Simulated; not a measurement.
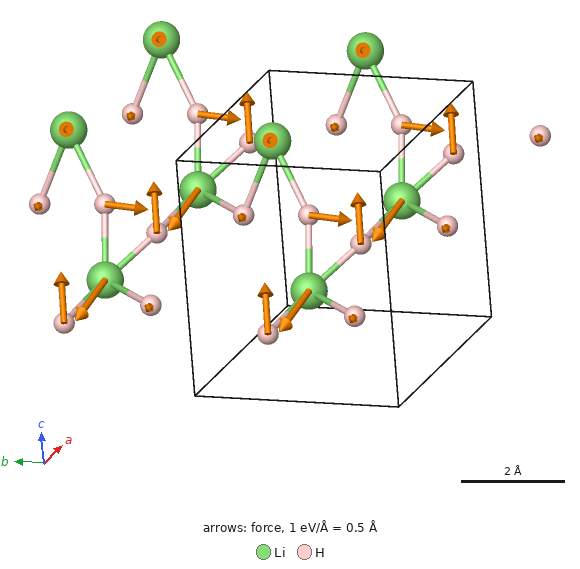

Starting geometry of a crystal of Li2H3 (built on the random type) (coarse preliminary run) with the computed forces as orange arrows. The picture is a ball-and-stick view of the cell of the calculation, repeated 2 × 2 × 1 with one cell outlined, seen from a free direction.

Case: random cell without symmetry.

Level of theory: DFT PBE, scalar-relativistic, plane waves, PAW. Set-up: plane-wave cutoff 420 eV; k-point mesh 6 × 4 × 4; occupations gaussian; smearing width 0.1 eV; no spin polarisation; cell and atoms relaxed; force threshold 0.04 eV/Å; at most 70 steps.

Is this structure relaxed? If not, where do the atoms go?

Answer. It isn't relaxed: the largest force vector, on a Li atom, is 2.61 eV/Å. The final displacements follow the starting forces only in part (cosine between the two patterns 0.37). The largest move relative to the cell is that of an H atom, 0.70 Å along [1 −2 0]. Largest moves by element: H 0.70 Å, Li 0.69 Å. The volume changes by −22.8 %, with a 3.254 → 3.501 Å (+7.6 %), b 4.215 → 5.211 Å (+23.6 %), c 4.654 → 3.503 Å (−24.7 %), α 85.3° → 108.7°, β 65.8° → 61.3°, γ 107.3° → 131.9°. Near-neighbour distances that change, for instance: H–Li 3.290 → 2.054 Å, H–Li 3.241 → 2.045 Å, H–Li 3.033 → 2.026 Å, H–Li 2.510 → 1.789 Å. New near contacts form: H–Li (2.51 → 1.79 Å), H–Li (2.53 → 1.94 Å). Among the angles between lasting bonds that change: H–Li–H 126.4° → 174.3°. The space group, which depends on the tolerance, stays P1 (No. 1). Over 18 accepted moves (22 points after the start) the energy falls by 544 meV per atom. Largest force component: 2.6 eV/Å at the start, 0.0092 eV/Å at the end. The pressure goes from 2.95 to 0.07 GPa. The line search rejected the trial steps at points 15, 18 of the run, counted from 0. At 2 points the geometry stayed and the basis and grid were re-selected for the new cell (energy shift of 5.3 meV per atom at most each time). Cost: 82 s on 1 thread of Arm Neoverse V1, with other jobs on the host, peak memory 0.33 GiB.

Limits of the set-up: the k-point mesh may be coarse for a cell with partly filled bands.
